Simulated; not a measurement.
# Si$_{2}$N$_{2}$O: geometry relaxation (part 2 of 2)

Si$_{2}$N$_{2}$O (10 atoms in the cell); DFT, PBE, plane-wave PAW, default files, scalar-relativistic, no spin polarisation; cutoff 420 eV, 7×7×6 k-mesh, Fermi–Dirac smearing of 0.02 eV. Its volume is 1.06 times that of the source entry. It belongs to a series of runs on one base structure; here: volume scaled by 1.06, ions relaxed.

**Output, continued**
```
--- PAW observables at the nuclei: V_zz in 10²¹ V/m², potentials from the cell's mean, atoms counted from 1 ---
  atom   1  Si V_zz =    -0.780876   η = 0.7895   by run symmetry: allowed
            electrostatic potential = -1356.395131 V   contact ρ = 12803.479231 e/Å³
  atom   2  Si V_zz =    -0.780876   η = 0.7895   by run symmetry: allowed
            electrostatic potential = -1356.395131 V   contact ρ = 12803.479231 e/Å³
  atom   3  Si V_zz =    -0.780876   η = 0.7895   by run symmetry: allowed
            electrostatic potential = -1356.395131 V   contact ρ = 12803.479231 e/Å³
  atom   4  Si V_zz =    -0.780876   η = 0.7895   by run symmetry: allowed
            electrostatic potential = -1356.395131 V   contact ρ = 12803.479231 e/Å³
  atom   5  N  V_zz =    -5.270367   η = 0.0704   by run symmetry: allowed   C_q = -2.6048 MHz
            electrostatic potential = -512.908705 V   contact ρ = 1411.628925 e/Å³
  atom   6  N  V_zz =    -5.270367   η = 0.0704   by run symmetry: allowed   C_q = -2.6048 MHz
            electrostatic potential = -512.908705 V   contact ρ = 1411.628925 e/Å³
  atom   7  N  V_zz =    -5.270367   η = 0.0704   by run symmetry: allowed   C_q = -2.6048 MHz
            electrostatic potential = -512.908705 V   contact ρ = 1411.628925 e/Å³
  atom   8  N  V_zz =    -5.270367   η = 0.0704   by run symmetry: allowed   C_q = -2.6048 MHz
            electrostatic potential = -512.908705 V   contact ρ = 1411.628925 e/Å³
  atom   9  O  V_zz =    +9.999551   η = 0.0566   by run symmetry: allowed   C_q = -6.1849 MHz
            electrostatic potential = -620.627444 V   contact ρ = 2153.950814 e/Å³
  atom  10  O  V_zz =    +9.999551   η = 0.0566   by run symmetry: allowed   C_q = -6.1849 MHz
            electrostatic potential = -620.627444 V   contact ρ = 2153.950814 e/Å³
--- Band table (eV; the first three rows and the last of 64) ---
  k-point 0: bands = ["-14.2588", "-13.8070", "-11.1334", "-9.4526", "-9.2848", "-9.2406", "-4.1562", "-3.8197", "-3.2133", "-1.0598", "-0.5918", "-0.4230", "-0.1754", "0.5327", "0.9686", "1.6779", "1.9477", "2.7629", "2.9413", "3.2287", "3.2394", "3.8654", "4.2538", "4.9917", "9.6618", "10.9946", "11.4740", "12.2693", "12.4552", "13.0947", "13.1236", "13.3059", "13.5738", "14.1511"]
  k-point 1: bands = ["-14.2239", "-13.8324", "-11.0547", "-9.4524", "-9.4187", "-9.2711", "-4.2581", "-4.0178", "-2.8120", "-1.1493", "-0.6975", "-0.3750", "0.2014", "0.8041", "0.8533", "1.5532", "2.0178", "2.7815", "2.8817", "2.9962", "3.1998", "3.8148", "4.3301", "4.9549", "10.0110", "10.9969", "11.7690", "12.1131", "12.1663", "12.2353", "12.5861", "13.4100", "13.6045", "14.4635"]
  k-point 2: bands = ["-14.1317", "-13.9054", "-10.8175", "-9.9289", "-9.3398", "-9.2516", "-4.4563", "-4.3610", "-1.7992", "-1.1851", "-0.8754", "-0.2690", "0.5007", "0.8816", "0.9868", "1.3171", "2.0655", "2.2478", "2.9208", "3.1231", "3.2075", "3.7034", "4.5264", "4.8862", "10.6928", "10.9435", "10.9614", "11.0935", "11.8298", "12.1198", "12.8387", "13.6533", "13.6614", "14.7126"]
  k-point 63: bands = ["-13.9095", "-13.9095", "-10.7452", "-10.7452", "-9.3348", "-9.3348", "-2.9387", "-2.9387", "-2.6216", "-2.6216", "0.1132", "0.1132", "0.3288", "0.3288", "1.2590", "1.2590", "1.8510", "1.8510", "2.7208", "2.7208", "3.4605", "3.4605", "4.2287", "4.2287", "10.8682", "10.8682", "11.7163", "11.7163", "12.5239", "12.5239", "12.8990", "12.8990", "14.5759", "14.5759"]
--- Relaxed structure (6 steps of the walk, 5 accepted, 0 SCFs on fresh bases) ---
  F+E_penalty+E_count = -5225.25999479 eV   max|allowed force component| = 1.234e-2 eV/Å
  atoms:
    - { symbol: Si, position: [0.029658548013295455, 0.32615094572041414, 0.27479346341076694] }
    - { symbol: Si, position: [0.9703414519867045, 0.6738490542795857, 0.7747934634107667] }
    - { symbol: Si, position: [0.6738490542795857, 0.9703414519867045, 0.27479346341076694] }
    - { symbol: Si, position: [0.32615094572041414, 0.029658548013295455, 0.7747934634107667] }
    - { symbol: N, position: [0.10076749560624705, 0.3457493390645204, 0.6167487856504671] }
    - { symbol: N, position: [0.8992325043937529, 0.6542506609354798, 0.1167487856504671] }
    - { symbol: N, position: [0.6542506609354798, 0.8992325043937529, 0.6167487856504671] }
    - { symbol: N, position: [0.3457493390645204, 0.10076749560624705, 0.1167487856504671] }
    - { symbol: O, position: [0.8018839600021026, 0.19811603999789734, 0.2329155018775319] }
    - { symbol: O, position: [0.19811603999789734, 0.8018839600021026, 0.7329155018775317] }
--- Löwdin populations: 10 sites ---
  site symbol       q [e]
     0     Si      2.4661
     1     Si      2.4661
     2     Si      2.4661
     3     Si      2.4661
     4      N      5.9743
     5      N      5.9743
     6      N      5.9743
     7      N      5.9743
     8      O      6.7802
     9      O      6.7802
  spilling = 0.014130 (of n_electrons = 48.000000)
```

**File populations.tsv**
```
# site	symbol	l	j	q
# orbitals = lowdin
# n_electrons = 48.000000
# spilling = 0.014130
0	Si	0_3S	-	0.784667
0	Si	1_3P	-	1.681421
1	Si	0_3S	-	0.784667
1	Si	1_3P	-	1.681421
2	Si	0_3S	-	0.784667
2	Si	1_3P	-	1.681421
3	Si	0_3S	-	0.784667
3	Si	1_3P	-	1.681421
4	N	0_2S	-	1.376285
4	N	1_2P	-	4.597982
5	N	0_2S	-	1.376285
5	N	1_2P	-	4.597982
6	N	0_2S	-	1.376285
6	N	1_2P	-	4.597982
7	N	0_2S	-	1.376285
7	N	1_2P	-	4.597982
8	O	0_2S	-	1.611792
8	O	1_2P	-	5.168388
9	O	0_2S	-	1.611792
9	O	1_2P	-	5.168388
```

**File rho_z.tsv**
```
# z_ang	rho[e/angstrom^3]
# format = dft-planar-average/11
# lattice	4.521473061	-2.800366617	0.000000000
# lattice	4.521473061	2.800366617	0.000000000
# lattice	0.000000000	0.000000000	4.944102576
# sites	10
# site	14	1.608783041	0.830287413	1.358607070
# site	14	7.434163081	-0.830287413	3.830658358
# site	14	7.434163081	0.830287413	1.358607070
# site	14	1.608783041	-0.830287413	3.830658358
# site	7	2.018913839	0.686038976	3.049269260
# site	7	7.024032283	-0.686038976	0.577217972
# site	7	7.024032283	0.686038976	3.049269260
# site	7	2.018913839	-0.686038976	0.577217972
# site	8	4.521473061	-1.690771527	1.151558133
# site	8	4.521473061	1.690771527	3.623609421
0.000000	2.459258e-1
0.137336	3.163640e-1
0.274672	4.007798e-1
0.412009	4.834572e-1
0.549345	5.566077e-1
0.686681	6.163174e-1
0.824017	6.494112e-1
0.961353	6.408619e-1
1.098689	5.921090e-1
1.236026	5.168892e-1
1.373362	4.245979e-1
1.510698	3.266875e-1
1.648034	2.437502e-1
1.785370	1.907810e-1
1.922707	1.660372e-1
2.060043	1.608181e-1
2.197379	1.711970e-1
2.334715	1.982396e-1
2.472051	2.459258e-1
2.609387	3.163640e-1
2.746724	4.007798e-1
2.884060	4.834572e-1
3.021396	5.566077e-1
3.158732	6.163174e-1
3.296068	6.494112e-1
3.433405	6.408619e-1
3.570741	5.921090e-1
3.708077	5.168892e-1
3.845413	4.245979e-1
3.982749	3.266875e-1
4.120085	2.437502e-1
4.257422	1.907810e-1
4.394758	1.660372e-1
4.532094	1.608181e-1
4.669430	1.711970e-1
4.806766	1.982396e-1
```

**File v_z.tsv**
```
# z_ang	v_es[eV]	v_tot[eV]
# format = dft-planar-average/11
# xc	pbe
# density_cutoff_ev	1680
# datasets	Si=:simpson_from_first_knot:soft	N=:simpson_from_first_knot:soft	O=:simpson_from_first_knot:soft
# lattice	4.521473061	-2.800366617	0.000000000
# lattice	4.521473061	2.800366617	0.000000000
# lattice	0.000000000	0.000000000	4.944102576
# sites	10
# site	14	1.608783041	0.830287413	1.358607070
# site	14	7.434163081	-0.830287413	3.830658358
# site	14	7.434163081	0.830287413	1.358607070
# site	14	1.608783041	-0.830287413	3.830658358
# site	7	2.018913839	0.686038976	3.049269260
# site	7	7.024032283	-0.686038976	0.577217972
# site	7	7.024032283	0.686038976	3.049269260
# site	7	2.018913839	-0.686038976	0.577217972
# site	8	4.521473061	-1.690771527	1.151558133
# site	8	4.521473061	1.690771527	3.623609421
0.000000	7.201912e0	-9.879443e-1
0.137336	6.072982e0	-2.660564e0
0.274672	4.505982e0	-4.819576e0
0.412009	2.873718e0	-7.035573e0
0.549345	1.189409e0	-9.244114e0
0.686681	-5.313514e-1	-1.138180e1
0.824017	-1.940841e0	-1.313001e1
0.961353	-2.854208e0	-1.424649e1
1.098689	-3.248906e0	-1.458909e1
1.236026	-3.210102e0	-1.421781e1
1.373362	-2.820348e0	-1.329434e1
1.510698	-1.897170e0	-1.168206e1
1.648034	-2.996753e-1	-9.290389e0
1.785370	1.783585e0	-6.426823e0
1.922707	3.874130e0	-3.817003e0
2.060043	5.676461e0	-1.874452e0
2.197379	6.982500e0	-5.993995e-1
2.334715	7.539149e0	-2.374006e-1
2.472051	7.201912e0	-9.879443e-1
2.609387	6.072982e0	-2.660564e0
2.746724	4.505982e0	-4.819576e0
2.884060	2.873718e0	-7.035573e0
3.021396	1.189409e0	-9.244114e0
3.158732	-5.313514e-1	-1.138180e1
3.296068	-1.940841e0	-1.313001e1
3.433405	-2.854208e0	-1.424649e1
3.570741	-3.248906e0	-1.458909e1
3.708077	-3.210102e0	-1.421781e1
3.845413	-2.820348e0	-1.329434e1
3.982749	-1.897170e0	-1.168206e1
4.120085	-2.996753e-1	-9.290389e0
4.257422	1.783585e0	-6.426823e0
4.394758	3.874130e0	-3.817003e0
4.532094	5.676461e0	-1.874452e0
4.669430	6.982500e0	-5.993995e-1
4.806766	7.539149e0	-2.374006e-1
```

**Trajectory as extended XYZ (Å, eV, eV/Å), 6 frames, from step=1 to step=6**
```
10
Lattice="4.5215 -2.8004 0.0000 4.5215 2.8004 0.0000 0.0000 0.0000 4.9441" Properties=species:S:1:pos:R:3:forces:R:3 step=1 energy=-5225.15861
Si    1.5892    0.8561    1.3656   -0.1474  -0.0015  -0.0304
Si    7.4538   -0.8561    3.8377    0.1474   0.0015  -0.0304
Si    7.4538    0.8561    1.3656    0.1474  -0.0015  -0.0304
Si    1.5892   -0.8561    3.8377   -0.1474   0.0015  -0.0304
N     1.9362    0.7023    3.0823    0.1385  -0.0758  -0.1059
N     7.1067   -0.7023    0.6103   -0.1385   0.0758  -0.1059
N     7.1067    0.7023    3.0823   -0.1385  -0.0758  -0.1059
N     1.9362   -0.7023    0.6103    0.1385   0.0758  -0.1059
O     4.5215   -1.5432    1.0714    0.0000  -0.4182   0.2725
O     4.5215    1.5432    3.5434    0.0000   0.4182   0.2725
10
Lattice="4.5215 -2.8004 0.0000 4.5215 2.8004 0.0000 0.0000 0.0000 4.9441" Properties=species:S:1:pos:R:3:forces:R:3 step=2 energy=-5225.19785
Si    1.5925    0.8464    1.3659   -0.0825   0.0589  -0.0424
Si    7.4505   -0.8464    3.8380    0.0825  -0.0589  -0.0424
Si    7.4505    0.8464    1.3659    0.0825   0.0589  -0.0424
Si    1.5925   -0.8464    3.8380   -0.0825  -0.0589  -0.0424
N     1.9581    0.6993    3.0755    0.0532  -0.0561  -0.0755
N     7.0848   -0.6993    0.6035   -0.0532   0.0561  -0.0755
N     7.0848    0.6993    3.0755   -0.0532  -0.0561  -0.0755
N     1.9581   -0.6993    0.6035    0.0532   0.0561  -0.0755
O     4.5215   -1.5734    1.0844    0.0000  -0.3657   0.2358
O     4.5215    1.5734    3.5564    0.0000   0.3657   0.2358
10
Lattice="4.5215 -2.8004 0.0000 4.5215 2.8004 0.0000 0.0000 0.0000 4.9441" Properties=species:S:1:pos:R:3:forces:R:3 step=3 energy=-5225.25295
Si    1.6028    0.8312    1.3644    0.0300   0.1154  -0.1119
Si    7.4402   -0.8312    3.8364   -0.0300  -0.1154  -0.1119
Si    7.4402    0.8312    1.3644   -0.0300   0.1154  -0.1119
Si    1.6028   -0.8312    3.8364    0.0300  -0.1154  -0.1119
N     2.0024    0.6885    3.0559    0.0516   0.0629   0.0699
N     7.0405   -0.6885    0.5839   -0.0516  -0.0629   0.0699
N     7.0405    0.6885    3.0559   -0.0516   0.0629   0.0699
N     2.0024   -0.6885    0.5839    0.0516  -0.0629   0.0699
O     4.5215   -1.6590    1.1267    0.0000  -0.0993   0.0838
O     4.5215    1.6590    3.5988    0.0000   0.0993   0.0838
10
Lattice="4.5215 -2.8004 0.0000 4.5215 2.8004 0.0000 0.0000 0.0000 4.9441" Properties=species:S:1:pos:R:3:forces:R:3 step=4 energy=-5225.24505 accepted=F
Si    1.6130    0.8335    1.3589   -0.1930  -0.2583   0.1169
Si    7.4299   -0.8335    3.8310    0.1930   0.2583   0.1169
Si    7.4299    0.8335    1.3589    0.1930  -0.2583   0.1169
Si    1.6130   -0.8335    3.8310   -0.1930   0.2583   0.1169
N     2.0302    0.6919    3.0530   -0.2762  -0.3317  -0.1595
N     7.0127   -0.6919    0.5809    0.2762   0.3317  -0.1595
N     7.0127    0.6919    3.0530    0.2762  -0.3317  -0.1595
N     2.0302   -0.6919    0.5809   -0.2762   0.3317  -0.1595
O     4.5215   -1.6918    1.1436    0.0000  -0.1075   0.0851
O     4.5215    1.6918    3.6156    0.0000   0.1075   0.0851
10
Lattice="4.5215 -2.8004 0.0000 4.5215 2.8004 0.0000 0.0000 0.0000 4.9441" Properties=species:S:1:pos:R:3:forces:R:3 step=5 energy=-5225.25820
Si    1.6047    0.8329    1.3611    0.0519   0.0139  -0.0103
Si    7.4382   -0.8329    3.8331   -0.0519  -0.0139  -0.0103
Si    7.4382    0.8329    1.3611   -0.0519   0.0139  -0.0103
Si    1.6047   -0.8329    3.8331    0.0519  -0.0139  -0.0103
N     2.0090    0.6875    3.0546    0.0090   0.0149  -0.0105
N     7.0340   -0.6875    0.5825   -0.0090  -0.0149  -0.0105
N     7.0340    0.6875    3.0546   -0.0090   0.0149  -0.0105
N     2.0090   -0.6875    0.5825    0.0090  -0.0149  -0.0105
O     4.5215   -1.6746    1.1360    0.0000  -0.0335   0.0417
O     4.5215    1.6746    3.6081    0.0000   0.0335   0.0417
10
Lattice="4.5215 -2.8004 0.0000 4.5215 2.8004 0.0000 0.0000 0.0000 4.9441" Properties=species:S:1:pos:R:3:forces:R:3 step=6 energy=-5225.26000
Si    1.6088    0.8303    1.3586   -0.0033   0.0061   0.0037
Si    7.4342   -0.8303    3.8307    0.0033  -0.0061   0.0037
Si    7.4342    0.8303    1.3586    0.0033   0.0061   0.0037
Si    1.6088   -0.8303    3.8307   -0.0033  -0.0061   0.0037
N     2.0189    0.6860    3.0493   -0.0002  -0.0025   0.0009
N     7.0240   -0.6860    0.5772    0.0002   0.0025   0.0009
N     7.0240    0.6860    3.0493    0.0002  -0.0025   0.0009
N     2.0189   -0.6860    0.5772   -0.0002   0.0025   0.0009
O     4.5215   -1.6908    1.1516    0.0000  -0.0123  -0.0092
O     4.5215    1.6908    3.6236    0.0000   0.0123  -0.0092
```

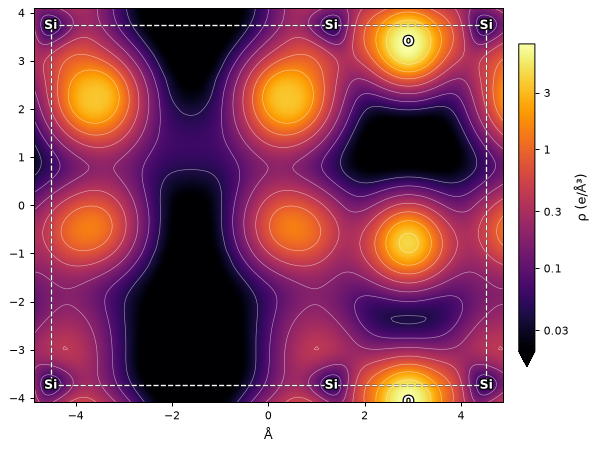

Valence charge density (pseudo) on the (011) plane of the conventional cell. The section cuts through Si and O sites. Si–O (1.65 Å): ρ is about 1.2 e/Å³ halfway. Away from the nuclei the density in this plane falls to 0.004 e/Å³ at its lowest. The plotted fields are those of the smooth pseudo-waves, so they aren't physical inside the PAW spheres.

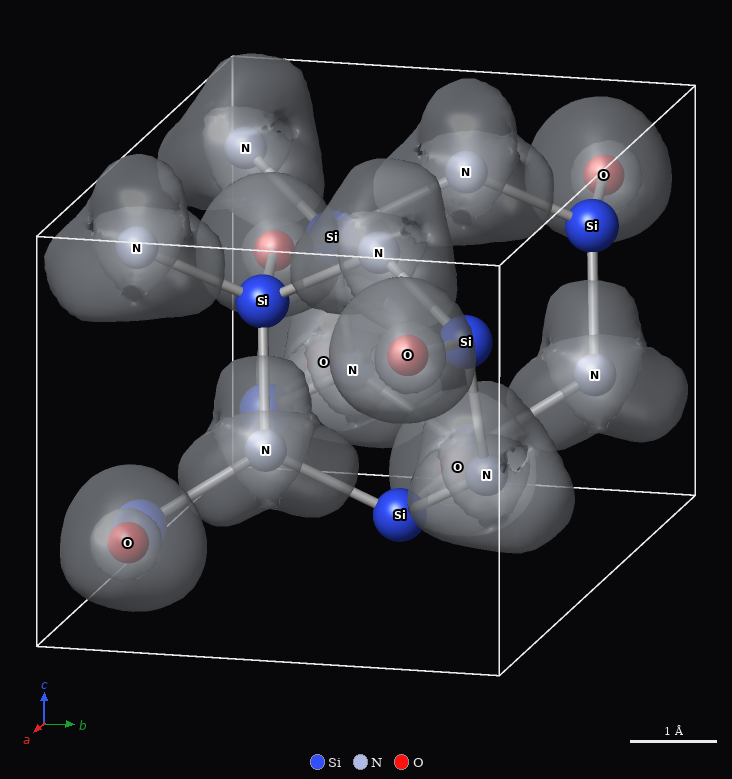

Isosurface of the ELF at 0.75 (grey), seen slightly off an axis. Only the valence region is drawn (cores and ρ < 0.01 e/Å³ removed). Sticks mark near contacts. The outline is the cell set on symmetry axes. Profiles from the grid: Si–O (1.65 Å): the ELF peaks at about 0.85 between the atoms (a shared but strongly polarised pair).

The run was set up as follows.

**Input file**
```yaml
crystal:
  lattice:
    - [4.521473061, -2.8003666168, 0.0]
    - [4.521473061, 2.8003666168, 0.0]
    - [0.0, 0.0, 4.9441025759]
  atoms:
    - { symbol: Si, position: [0.0228910308, 0.3285840189, 0.2762139106] }
    - { symbol: Si, position: [0.9771089692, 0.6714159811, 0.7762139106] }
    - { symbol: Si, position: [0.6714159811, 0.9771089692, 0.2762139106] }
    - { symbol: Si, position: [0.3285840189, 0.0228910308, 0.7762139106] }
    - { symbol: "N", position: [0.0887238326, 0.3394986373, 0.6234382977] }
    - { symbol: "N", position: [0.9112761674, 0.6605013627, 0.1234382977] }
    - { symbol: "N", position: [0.6605013627, 0.9112761674, 0.6234382977] }
    - { symbol: "N", position: [0.3394986373, 0.0887238326, 0.1234382977] }
    - { symbol: O, position: [0.7755287608, 0.2244712392, 0.2166955834] }
    - { symbol: O, position: [0.2244712392, 0.7755287608, 0.7166955834] }
kpoints:
  mp_grid: { grid: [7, 7, 6] }
scf:
  occupations: { method: fermi_dirac, width: 0.02 }
hamiltonian:
  xc: pbe
  pseudopotentials: { kind: paw }
output:
  forces: true
  stress: true
  populations: true
  efg:
    quadrupole_moments_barn: { "N": 0.02044, O: -0.02558 }
    contact_densities: true
  write_density: true
  write_potential: true
  elf: true
  volumetric_format: npy
relax:
  f_tol: 0.02
  max_steps: 60
```

Launch command:
```bash
dft run input.yaml --threads 4 --pin off --max-ram 8192MiB --backend cpu --events-out ev --progress --plain --runs-dir out
```

**Key numbers**

```json
{"quantity": "outcome", "value": "converged"}
{"quantity": "space group (tolerance 0.01 Å)", "value": "Cmc2₁ (36)"}
{"quantity": "electrons treated", "value": "48"}
{"quantity": "free energy", "value": "−5225.2600 eV"}
{"quantity": "Fermi energy", "value": "7.331 eV"}
{"quantity": "gap on the k-point mesh", "value": "4.67 eV"}
{"quantity": "pressure", "value": "−3.88 GPa"}
{"quantity": "final volume", "value": "125.20 Å³"}
{"quantity": "field gradient V_zz (10²¹ V/m²)", "value": "Si −0.78, Si −0.78, Si −0.78, Si −0.78, N −5.27, N −5.27, N −5.27, N −5.27 (the first 8 of 10 sites)"}
{"quantity": "largest force (length of the vector) at the end", "value": "0.015 eV/Å"}
{"quantity": "final cell", "value": "a = 5.318 Å, b = 5.318 Å, c = 4.944 Å, α = 90.00°, β = 90.00°, γ = 63.54°"}
{"quantity": "hardware", "value": "4 threads of Intel Xeon (Sapphire Rapids), 64 GiB of memory available, shared host"}
{"quantity": "wall time", "value": "28 s (CPU time 1.7 min)"}
{"quantity": "peak memory", "value": "0.65 GiB"}
```

Warnings of the run: the SCF threshold is looser than advised for the printed stress.
